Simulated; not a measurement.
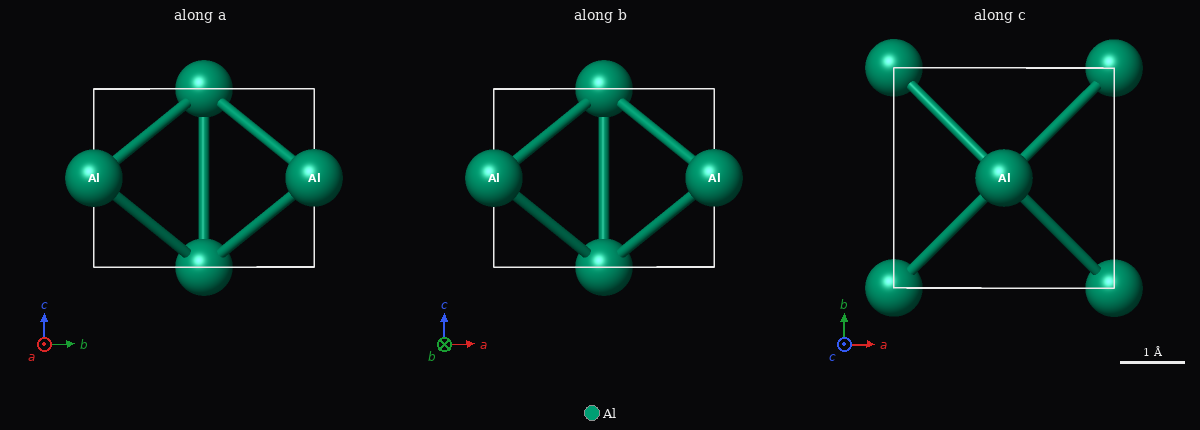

Ball-and-stick representation of a periodic structure, projected along the a axis, along the b axis and along the c axis. The drawn cell (a repeat of the simulation cell) is outlined; an atom on or near a face, edge or corner is repeated at each equivalent position.

Lattice parameters: a = 3.477 Å, b = 3.477 Å, c = 2.814 Å, α = 89.94°, β = 89.94°, γ = 90.08°. Put a along x and b in the xy plane.

> Give the structure in the form of a POSCAR file.

```
Al
1.0
     3.477    0.000    0.000
    -0.005    3.477    0.000
     0.003    0.003    2.814
Al
2
Direct
  0.0000 0.0000 0.5000
  0.5000 0.5000 0.0000
```

Its origin is a structure type filled with this element by a generator (whether the element takes this form wasn't checked). The picture shows the end point of a geometry optimisation with DFT PBE, scalar-relativistic, plane waves, PAW.

Cost: the PBE cell relaxation behind this took 3.2 min of wall time on one thread of Arm Neoverse V2, with a peak memory of 0.83 GiB. The host was shared, so the time is rough. The program was a development build.
